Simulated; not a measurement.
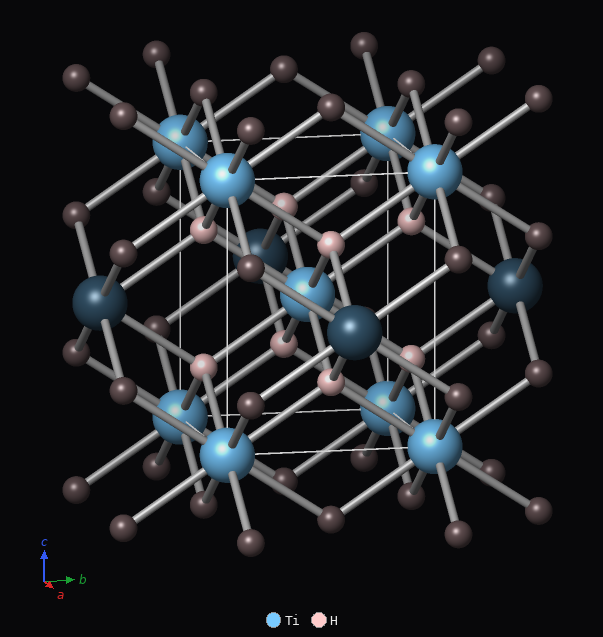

We look at a ball-and-stick model of the crystal slightly off an axis. Atoms at the boundary of the conventional unit cell (the box) are drawn once for each face, edge or corner they touch. Bonded atoms from the next cells complete the picture, in fainter colours.

TiH2, space group I4/mmm (No. 139), a = 3.203 Å, b = 3.203 Å, c = 4.205 Å, α = 90.00°, β = 90.00°, γ = 90.00°. Origin of the cell: a structure based on an entry of the Crystallography Open Database. Earlier steps of the study may have refined or changed the cell and positions. It was run through an electronic-structure code as a DFT input.

This one geometry was computed with an electronic-structure code (DFT, plane waves, PAW) at three levels of theory: PBE, r2SCAN and LDA.

### Which level gives the highest pressure at this volume, and what does that say about its equilibrium volume?

Highest: PBE (0.0 GPa), which points to the largest equilibrium volume. Lowest, with the smallest volume: LDA (-8.0 GPa). Levels within 0.5 GPa of each other can't be told apart.

### How does the band gap change with the level of theory?

All levels give a metal.

### Collect the results in a table.

| level | cutoff (eV) | k-mesh of the run's cell | gap (eV) | pressure (GPa) |
| --- | --- | --- | --- | --- |
| PBE | 420 | 20×20×20 | metal | 0.0 |
| r2SCAN | 500 | 20×20×20 | metal | -1.8 |
| LDA | 420 | 20×20×20 | metal | -8.0 |

Gaps are taken on the k-mesh, the band path or extra points of each run.

Wall-clock times with 3 atoms in the input: PBE single point, 42 s; LDA single point, 48 s; r2SCAN single point, 63 s. They ran on one thread of Intel Xeon Platinum 8259CL (Skylake/Cascade Lake). Launch command: `dft run input.yaml --threads 1 --pin off --max-ram 2560MiB --backend cpu --events-out ev --progress --plain --runs-dir out`. This isn't a like-for-like benchmark. The hosts were shared, so the times are rough. The program was a development build.
